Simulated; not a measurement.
# What a change does: single-point calculation on WSi

System: WSi (F-43m, 2 atoms in the cell).
Method of run A: DFT r2SCAN, scalar-relativistic, plane waves, PAW, spin-polarised.

The structure was built on a prototype by a generator; it need not be a known phase. Text and figures count atoms from 1; the logs count them from 0 in places.

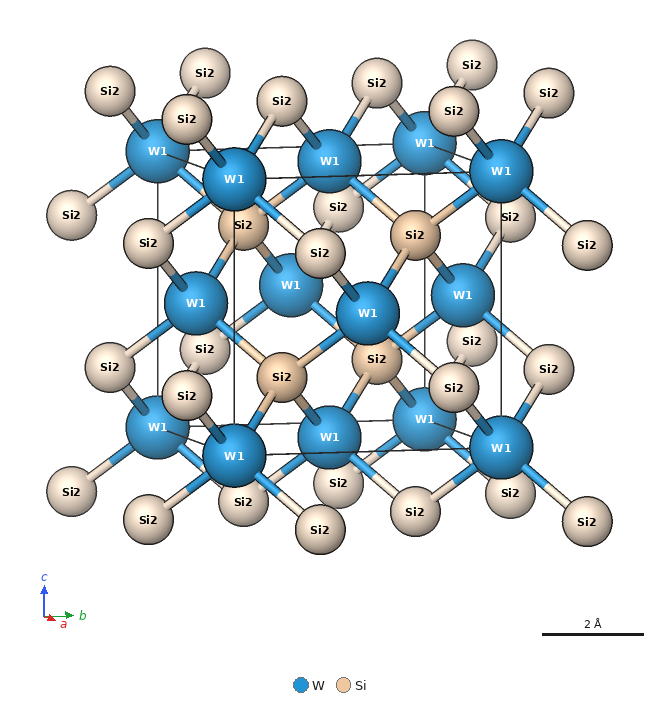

Fig. 1: The input geometry (ball-and-stick view of the cell 4 times as large as that of the calculation, set on its symmetry axes, seen slightly off an axis; neighbours outside the cell are drawn fainter; atoms are numbered from 1 in the order of the input). An atom can appear more than once, as a periodic image.

The input, run A:
```yaml
crystal:
  lattice:
    - [0.0, 2.7631810472, 2.7631810472]
    - [2.7631810472, 0.0, 2.7631810472]
    - [2.7631810472, 2.7631810472, 0.0]
  atoms:
    - { symbol: W, position: [0.0, 0.0, 0.0], spin: 2.5 }
    - { symbol: Si, position: [0.25, 0.25, 0.25] }
basis:
  ecutwfc: 500
kpoints:
  mp_grid: { grid: [14, 14, 14] }
hamiltonian:
  xc: r2scan
scf:
  occupations: { method: gaussian, width: 0.1 }
  lower_state_search: "off"
output:
  forces: true
  stress: true
  eigenvalues: true
  populations: true
magnetization:
  spin_polarized: true
```

Launched with:
```bash
dft run input.yaml --threads 1 --pin off --max-ram 2560MiB --backend cpu --events-out ev --progress --plain --runs-dir out
```

Hardware: 1 thread of Intel Xeon @ 2.50GHz (Skylake/Cascade Lake), 189 GiB of memory available, shared host.

Output, shortened to warnings, some set-up lines, iterations and results (run A):
```
WARN: the starting moments were not kept: the SCF closed with an absolute magnetisation of 3.9e-4 μB, where they sum to 2.5 μB in size (1 site). That is at most 0.1 of that sum. Measured as dr2_m measures the in/out step, that magnetisation stands 3.3e-8 eV from none, at or under the dr2_threshold of 1.0e-7 eV: it is no larger than a step whose dr2_m would equal this threshold. The system may …
Basis set: ecut = 500 eV, 1067 PW (Γ), exchange–correlation on 120×120×120 points (64 copies of the dense FFT grid, shifted against one another)
Symmetry: 24 space group operations
k-points: 104 of 2744 (time reversal used)
Initial density: superposition of atomic densities (chi_scale 0.1, normalization cell)
[...]
SCF iter   1: F=-11032.887443 eV  HF=-11032.692984 eV  |F-HF|=1.94e-1  |Δ(HF+E_count)|=         —  Δρ=6.07e-2 (↑6.07e-2 ↓5.26e-2)  dr2=1.02e0  dr2_τ=1.24e-1  dr2_m=1.03e0  …
SCF iter   2: F=-11033.098644 eV  HF=-11032.938018 eV  |F-HF|=1.61e-1  |Δ(HF+E_count)|=   2.45e-1  Δρ=4.30e-2 (↑4.30e-2 ↓4.00e-2)  dr2=5.33e-1  dr2_τ=1.72e-2  dr2_m=5.42e-1  …
SCF iter   3: F=-11033.205674 eV  HF=-11033.080867 eV  |F-HF|=1.25e-1  |Δ(HF+E_count)|=   1.43e-1  Δρ=3.00e-2 (↑2.44e-2 ↓3.00e-2)  dr2=8.58e-2  dr2_τ=9.19e-3  dr2_m=2.73e-1  …
SCF iter   4: F=-11033.238352 eV  HF=-11033.155435 eV  |F-HF|=8.29e-2  |Δ(HF+E_count)|=   7.46e-2  Δρ=2.12e-2 (↑2.12e-2 ↓2.02e-2)  dr2=4.79e-3  dr2_τ=5.69e-3  dr2_m=1.65e-1  …
SCF iter   5: F=-11033.244741 eV  HF=-11033.197832 eV  |F-HF|=4.69e-2  |Δ(HF+E_count)|=   4.24e-2  Δρ=1.53e-2 (↑1.53e-2 ↓1.53e-2)  dr2=2.06e-3  dr2_τ=2.19e-3  dr2_m=9.01e-2  …
[... 19 lines ...]
SCF iter  25: F=-11033.270990 eV  HF=-11033.270990 eV  |F-HF|=5.89e-8  |Δ(HF+E_count)|=   1.03e-5  Δρ=1.52e-5 (↑8.94e-6 ↓1.52e-5)  dr2=7.11e-8  dr2_τ=8.75e-9  dr2_m=5.06e-8  …
SCF iter  26: F=-11033.270991 eV  HF=-11033.270991 eV  |F-HF|=5.36e-8  |Δ(HF+E_count)|=   9.54e-7  Δρ=2.08e-6 (↑1.57e-6 ↓2.08e-6)  dr2=1.87e-9  dr2_τ=7.39e-11  dr2_m=6.94e-10 …
SCF iter  27: F=-11033.270991 eV  HF=-11033.270991 eV  |F-HF|=2.72e-8  |Δ(HF+E_count)|=   6.66e-9  Δρ=1.76e-6 (↑1.11e-6 ↓1.76e-6)  dr2=1.12e-9  dr2_τ=7.53e-11  dr2_m=5.93e-10 …
SCF iter  28: F=-11033.270991 eV  HF=-11033.270991 eV  |F-HF|=4.89e-9  |Δ(HF+E_count)|=   4.37e-8  Δρ=3.45e-7 (↑3.45e-7 ↓2.73e-7)  dr2=1.26e-10  dr2_τ=2.37e-12  …
SCF 1 converged in 28 iterations: F = -11033.270991 eV  dr2 = 1.26e-10
this state was not tested for a lower state beside it, because the mixer in use, unlike msr1, does not test its closes by its own steps (another_mixer; see scf.mixing.algorithm and scf.lower_state_search)
SCF converged after 28 iterations
Magnetization: 0.0003 μB (9.0002 up, 8.9998 down)
Absolute magnetization: 0.0004 μB (∫|ρ↑−ρ↓|, with the PAW one-centre terms)
Spin contamination: 0.0000 ħ² per cell (⟨S²⟩ above its minimum at these occupations)
Per-site moments (μB) at R_I (Å): [(0.00024162830471166277, 0.9871063051289913), (-1.3810943117513605e-5, 0.9871063051289913)]
Free energy (F): -11033.270991 eV
Harris-Foulkes:  -11033.270991 eV  (|F-HF|=4.89e-9)
Internal energy: -11033.261661 eV  (E = F + TS)
E sigma→0 (E₀):  -11033.266326 eV
Entropy (-TS):   -0.009330 eV (-4.665 meV/atom)
Fermi energy:    10.286666 eV
--- Per-component energies (eV) ---
  E_band       = -236.957417
  E_kinetic    = 489.605854
  E_local      = -1186.268679  (includes V_loc(G=0)·N_el)
  E_nonlocal   = 30.947295
  E_hartree    = 428.128489
  E_xc         = -298.156095
  E_vxc        = -306.158423  (∫ρ·V_xc dr)
  E_paw        = -9113.516154  (= ΣΔE_a)
  E_vpaw       = -136.634406  (= ΣTr[D̂ρ^β])
  E_aug_tail   = -0.000038  (compensation charges beyond the density's cutoff)
  E_vtau       = 15.293815  (kinetic-family band-sum trace: ∫τ·v_τ [+ j·A + Jᵃ·Aᵃ] dr)
  E_ewald      = -1383.337952
  E_core_change = -0.664382  (= ΣΔE_core)
  E_smearing   = -0.009330  (= −TS)
  E_closure    = 0.000000  (closes the sum)
  Σ components = -11033.270991   (vs F -11033.270991, Δ=0.00e0)
--- Forces (eV/Å), atoms counted from 1 ---
  atom   1  W      0.00000000    -0.00000000     0.00000000
  atom   2  Si     0.00000000     0.00000000    -0.00000000
  max |Σ_I F_I| component: 4.44e-16 eV/Å
--- Stress (GPa, compression-positive) ---
        1.883825      -0.000000      -0.000000
        0.000000       1.883825      -0.000000
       -0.000000      -0.000000       1.883825
  P = ⅓ Tr σ = 1.8838 GPa (18.838 kbar)
--- Löwdin populations: 2 sites ---
  site symbol       q [e]    m [muB]
     0      W     13.5782     0.0004
     1     Si      4.3033    -0.0001
  spilling = 0.006580 (of n_electrons = 18.000000)
```

For run B the input was changed thus:
```diff
-  ecutwfc: 500
+  ecutwfc: 420
-  xc: r2scan
+  xc: pbesol
```

What does this change do to the results?

The total energies belong to different methods, so their difference says nothing on which is more stable or more accurate. The pressure goes from 1.88 to −0.04 GPa. The functional changes from r2SCAN to PBEsol. The SCF takes 16 iterations against 28. The plane waves at Γ go from 1067 to 869. On the same kind of shared host run B took about 0.28 times as long.

Output, shortened to warnings, some set-up lines, iterations and results (run B):
```
WARN: the starting moments were not kept: the SCF closed with an absolute magnetisation of 3.3e-6 μB, where they sum to 2.5 μB in size (1 site). That is at most 0.1 of that sum. Measured as dr2_m measures the in/out step, that magnetisation stands 1.4e-12 eV from none, at or under the dr2_threshold of 1.0e-7 eV: it is no larger than a step whose dr2_m would equal this threshold. The system may …
Basis set: ecut = 420 eV, 869 PW (Γ), exchange–correlation on 54×54×54 points (8 copies of the dense FFT grid, shifted against one another)
Symmetry: 24 space group operations
k-points: 104 of 2744 (time reversal used)
Initial density: superposition of atomic densities (chi_scale 0.1, normalization cell)
[...]
SCF iter   1: F=—  HF=-10874.841297 eV  |F-HF|=—  |Δ(HF+E_count)|=         —  Δρ=6.94e-2 (↑6.94e-2 ↓5.53e-2)  dr2=1.26e0  dr2_m=1.27e0  M=1.073 μB ∫|m|=1.137 μB  β_m=0.30  …
SCF iter   2: F=—  HF=-10874.816877 eV  |F-HF|=—  |Δ(HF+E_count)|=   2.44e-2  Δρ=4.85e-2 (↑4.85e-2 ↓4.20e-2)  dr2=5.63e-1  dr2_m=6.70e-1  M=0.989 μB ∫|m|=1.053 μB  β_m=0.30  …
SCF iter   3: F=—  HF=-10874.778129 eV  |F-HF|=—  |Δ(HF+E_count)|=   3.87e-2  Δρ=3.33e-2 (↑2.74e-2 ↓3.33e-2)  dr2=7.40e-2  dr2_m=3.47e-1  M=0.922 μB ∫|m|=0.989 μB  β_m=0.30  …
SCF iter   4: F=—  HF=-10874.814822 eV  |F-HF|=—  |Δ(HF+E_count)|=   3.67e-2  Δρ=2.56e-2 (↑2.56e-2 ↓2.28e-2)  dr2=9.96e-3  dr2_m=2.25e-1  M=0.762 μB ∫|m|=0.833 μB  β_m=0.30  …
SCF iter   5: F=—  HF=-10874.849109 eV  |F-HF|=—  |Δ(HF+E_count)|=   3.43e-2  Δρ=1.90e-2 (↑1.90e-2 ↓1.85e-2)  dr2=1.35e-3  dr2_m=1.35e-1  M=0.673 μB ∫|m|=0.743 μB  β_m=0.30  …
[... 7 lines ...]
SCF iter  13: F=—  HF=-10874.944258 eV  |F-HF|=—  |Δ(HF+E_count)|=   1.08e-5  Δρ=2.77e-5 (↑2.27e-5 ↓2.77e-5)  dr2=9.13e-7  dr2_m=1.29e-7  M=0.000 μB ∫|m|=0.000 μB  β_m=0.90  …
SCF iter  14: F=-10874.944258 eV  HF=-10874.944258 eV  |F-HF|=8.00e-11  |Δ(HF+E_count)|=   3.39e-9  Δρ=6.91e-6 (↑6.91e-6 ↓4.90e-6)  dr2=2.72e-8  dr2_m=1.06e-8  M=-0.000 μB …
SCF iter  15: F=-10874.944258 eV  HF=-10874.944258 eV  |F-HF|=5.77e-10  |Δ(HF+E_count)|=   1.28e-8  Δρ=1.72e-6 (↑1.72e-6 ↓1.39e-6)  dr2=1.29e-9  dr2_m=7.26e-10  M=0.000 μB …
SCF iter  16: F=-10874.944258 eV  HF=-10874.944258 eV  |F-HF|=1.64e-11  |Δ(HF+E_count)|=   1.38e-9  Δρ=2.60e-7 (↑2.60e-7 ↓2.11e-7)  dr2=1.10e-10  dr2_m=8.09e-12  M=-0.000 μB …
SCF 1 converged in 16 iterations: F = -10874.944258 eV  dr2 = 1.10e-10
SCF converged after 16 iterations
Magnetization: -0.0000 μB (9.0000 up, 9.0000 down)
Absolute magnetization: 0.0000 μB (∫|ρ↑−ρ↓|, with the PAW one-centre terms)
Spin contamination: 0.0000 ħ² per cell (⟨S²⟩ above its minimum at these occupations)
Per-site moments (μB) at R_I (Å): [(-1.548990516035674e-6, 0.9871063051289913), (-2.4240251085421573e-7, 0.9871063051289913)]
Free energy (F): -10874.944258 eV
Harris-Foulkes:  -10874.944258 eV  (|F-HF|=1.64e-11)
Internal energy: -10874.935523 eV  (E = F + TS)
E sigma→0 (E₀):  -10874.939890 eV
Entropy (-TS):   -0.008734 eV (-4.367 meV/atom)
Fermi energy:    10.158288 eV
--- Per-component energies (eV) ---
  E_band       = -224.605831
  E_kinetic    = 488.410178
  E_local      = -1187.423780  (includes V_loc(G=0)·N_el)
  E_nonlocal   = 33.600093
  E_hartree    = 426.545576
  E_xc         = -317.224139
  E_vxc        = -281.917437  (∫ρ·V_xc dr)
  E_paw        = -8935.758804  (= ΣΔE_a)
  E_vpaw       = -130.365828  (= ΣTr[D̂ρ^β])
  E_aug_tail   = -0.000048  (compensation charges beyond the density's cutoff)
  E_ewald      = -1383.337952
  E_core_change = 0.253353  (= ΣΔE_core)
  E_smearing   = -0.008734  (= −TS)
  E_closure    = 0.000000  (closes the sum)
  Σ components = -10874.944258   (vs F -10874.944258, Δ=0.00e0)
--- Forces (eV/Å), atoms counted from 1 ---
  atom   1  W      0.00000000    -0.00000000     0.00000000
  atom   2  Si     0.00000000     0.00000000     0.00000000
  max |Σ_I F_I| component: 2.65e-16 eV/Å
--- Stress (GPa, compression-positive) ---
       -0.039122       0.000000      -0.000000
        0.000000      -0.039122      -0.000000
       -0.000000       0.000000      -0.039122
  P = ⅓ Tr σ = -0.0391 GPa (-0.391 kbar)
--- Löwdin populations: 2 sites ---
  site symbol       q [e]    m [muB]
     0      W     13.6249    -0.0000
     1     Si      4.2606    -0.0000
  spilling = 0.006359 (of n_electrons = 18.000000)
```

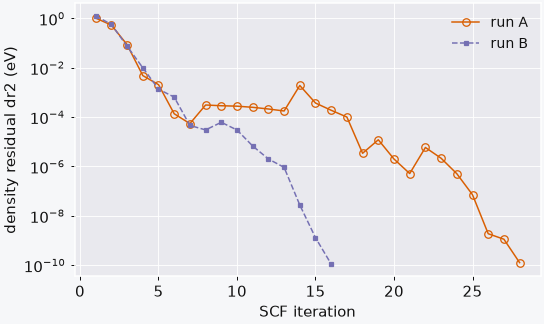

Fig. 2: Convergence of the two runs: density residual dr2 against the SCF iteration. Run A takes 28 iterations in all, and run B takes 16.

The two runs side by side:

| quantity | run A | run B |
| --- | --- | --- |
| outcome | converged | converged |
| free energy per atom (eV) | −5516.6355 | −5437.4721 |
| energy per atom, smearing taken to zero (eV) | −5516.6332 | −5437.4699 |
| gap on the mesh (eV) | 0.00 | 0.00 |
| net moment of the cell (μB) | 0.00 | 0.00 |
| absolute moment of the cell (μB) | 0.00 | 0.00 |
| pressure (GPa) | 1.88 | −0.04 |
| largest force (eV/Å) | 0.000 | 0.000 |
| SCF iterations | 28 | 16 |
| irreducible k-points | 104 | 104 |
| plane waves at Γ | 1067 | 869 |
| wall time (shared host) | 2.8 min | 46 s |

For both runs: Spin–orbit coupling is left out, which matters for W. For run A: The electronic state found may not be the lowest one. Warnings: starting moments were lost or changed; no lower state was ruled out. For run B: Warnings: starting moments were lost or changed.
